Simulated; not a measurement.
Rb16H: several calculations on one system

Part 1: Relaxation

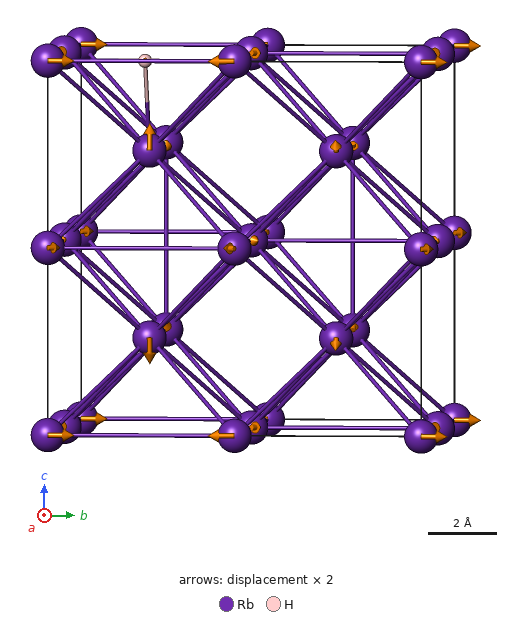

A relaxation of a defect cell of composition Rb16H. The starting structure is drawn; orange arrows show the displacements, magnified 2 times.

Style: ball-and-stick. Shown: the cell of the calculation, from a free direction.

It is an interstitial H in bcc Rb. The run prepares the start of a later molecular dynamics calculation, from a guessed geometry.

Method: DFT PBE, scalar-relativistic, plane waves, PAW. Settings: plane-wave cutoff 420 eV; k-point mesh 1 × 1 × 1; occupations fermi dirac; smearing width 0.1 eV; no spin polarisation; atoms relaxed in a fixed cell; force threshold 0.08 eV/Å; at most 25 steps.

Describe the change and its energy.

The largest move is that of a Rb atom, 0.41 Å roughly along +c. Largest moves by element: Rb 0.41 Å, H 0.05 Å. The lattice vectors keep their values. Some distances before and after: Rb–Rb 5.590 → 4.777 Å, Rb–Rb 4.841 → 4.445 Å, H–Rb 3.171 → 2.805 Å, Rb–Rb 5.590 → 5.229 Å. Among the angles between lasting bonds that change: Rb–H–Rb 102.9° → 105.8°. The energy falls by 0.216 eV per cell of the calculation in 5 geometry steps. Largest force component: 0.25 eV/Å at the start, 0.017 eV/Å at the end. Cost: 29 s on 2 threads of Arm Neoverse V1, with other jobs on the host, peak memory 0.82 GiB.

Part 2: Dynamics

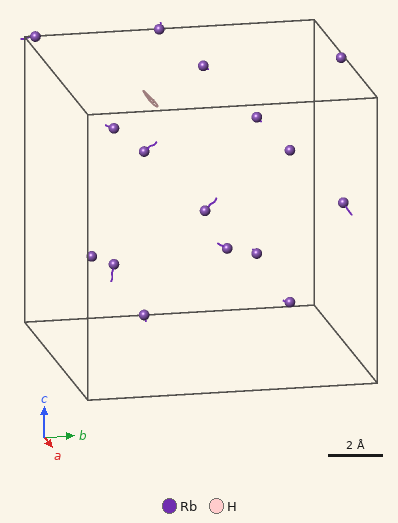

A Born-Oppenheimer molecular dynamics run of Rb with an interstitial H (17 atoms in the cell), 100 fs long. Lines trace each atom's path, in the colour of its element; spheres stand at the starting positions. Seen slightly off an axis in the simulation cell.

The calculation used DFT PBE, scalar-relativistic, plane waves, PAW. Settings: plane-wave cutoff 420 eV; k-point mesh 1 × 1 × 1; Fermi-Dirac smearing 0.1 eV; Nosé-Hoover thermostat (NVT); set temperature 900 K; time step 0.5 fs; thermostat time 5.0 fs.

Q: Describe the motion.

A: In the second half of the run the atoms are, in the root-mean-square, this far from where they began (common drift taken out): H 0.54 Å, Rb 0.39 Å. The run lasts only 100 fs, too short to tell vibration from diffusion. The mean temperature in the second half is 894 K (standard deviation 15 K). The potential energy still changes at the end, so equilibrium isn't shown. The potential energy in the second half lies on average 28.6 meV per atom above the first frame. The conserved quantity stays between −0.00041 and 0.0035 meV per atom of its start. A straight-line fit has a slope that amounts to +0.00056 meV per atom over 100 fs (under 0.1 % of the mean kinetic energy), its mean offset in the second half is under 0.1 %, and the ripple about the line is under 0.1 % of the kinetic energy's fluctuation. With a drift under 2 % and a ripple under 7 %, the integration is accurate. The thermostat's time constant is so short that it disturbs the motion.

Cost: 8.6 min on 2 threads of Arm Neoverse V1 (shared host), peak memory 0.91 GiB.

Part 3: Dynamics

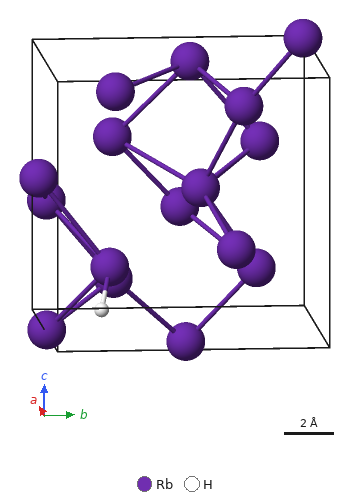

Starting frame of a dynamics run of Rb with an interstitial H (17 atoms in the cell). It starts from the last geometry of an earlier run, with fresh velocities. Style: ball-and-stick. Shown: the simulation cell, from a free direction. Bonds to atoms that aren't drawn are left out.

Computed with an electronic-structure code, DFT PBE, scalar-relativistic, plane waves, PAW.

Input file:
```yaml
crystal:
  lattice:
    - [11.18, 0.0, 0.0]
    - [0.0, 11.18, 0.0]
    - [0.0, 0.0, 11.18]
  atoms:
    - { symbol: Rb, position: [-0.01691094, -0.01000811, -0.01195296] }
    - { symbol: Rb, position: [0.46032345, -0.00040659, 0.00374789] }
    - { symbol: Rb, position: [0.00738083, 0.46822696, 0.02497052] }
    - { symbol: Rb, position: [-0.02278802, 0.01813825, 0.48467454] }
    - { symbol: Rb, position: [0.31261062, 0.23062728, 0.21383508] }
    - { symbol: Rb, position: [0.48547999, 0.52804191, -0.0128076] }
    - { symbol: Rb, position: [0.56118294, 0.00746884, 0.46836062] }
    - { symbol: Rb, position: [0.73823024, 0.25730985, 0.18958306] }
    - { symbol: Rb, position: [0.00899924, 0.44669478, 0.52503548] }
    - { symbol: Rb, position: [0.19649835, 0.74532398, 0.26411991] }
    - { symbol: Rb, position: [0.25838726, 0.22188611, 0.74788249] }
    - { symbol: Rb, position: [0.45098284, 0.56405485, 0.52327867] }
    - { symbol: Rb, position: [0.76795588, 0.72486042, 0.24253513] }
    - { symbol: Rb, position: [0.79110708, 0.28299856, 0.83019357] }
    - { symbol: Rb, position: [0.24922381, 0.76288299, 0.72575537] }
    - { symbol: Rb, position: [0.75014541, 0.75128543, 0.77635054] }
    - { symbol: H, position: [0.9156422, 0.24376406, 0.0029839] }
basis:
  ecutwfc: 420.0
kpoints:
  mp_grid: { grid: [1, 1, 1] }
hamiltonian:
  xc: pbe
scf:
  occupations: { method: fermi_dirac, width: 0.1 }
  lower_state_search: "off"
md:
  timestep: 0.5
  n_steps: 300
  ensemble: nvt_langevin
  temperature: 1260.0
  initial_velocities: maxwell_boltzmann
  seed: 701781
  friction: 0.005
```

Run as
```bash
dft run input.yaml --threads 2 --pin off --max-ram 5120MiB --backend cpu --events-out ev --progress --plain --runs-dir out
```

### What does the trajectory do?

The mean temperature in the second half is 970 K (standard deviation 97 K). The potential energy still changes at the end, so equilibrium isn't shown. The potential energy in the second half lies on average 42.7 meV per atom above the first frame. Root-mean-square distances from the starting positions over the second half, with the common drift of all atoms taken out: H 1.22 Å, Rb 0.61 Å. The run lasts only 150 fs, too short to tell vibration from diffusion.

Along the run (each row but the first and the last is the mean over the interval that it begins):

```csv
time (fs),potential energy (meV/atom),T (K)
0.0,0.0,1186
25.0,11.3,1276
50.0,13.2,1130
75.0,22.8,1069
100.0,46.3,967
125.0,58.5,877
150.0,60.6,798
```

The paths of the atoms:

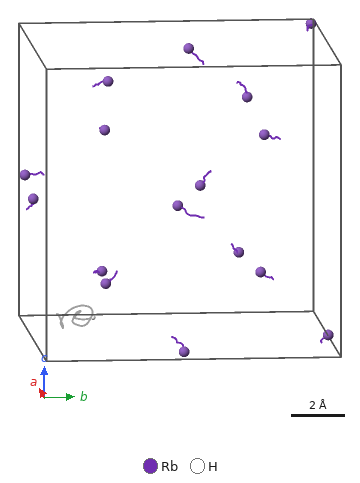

The run took 15 min on 2 threads of Arm Neoverse V1, with other jobs on the host, peak memory 0.9 GiB.
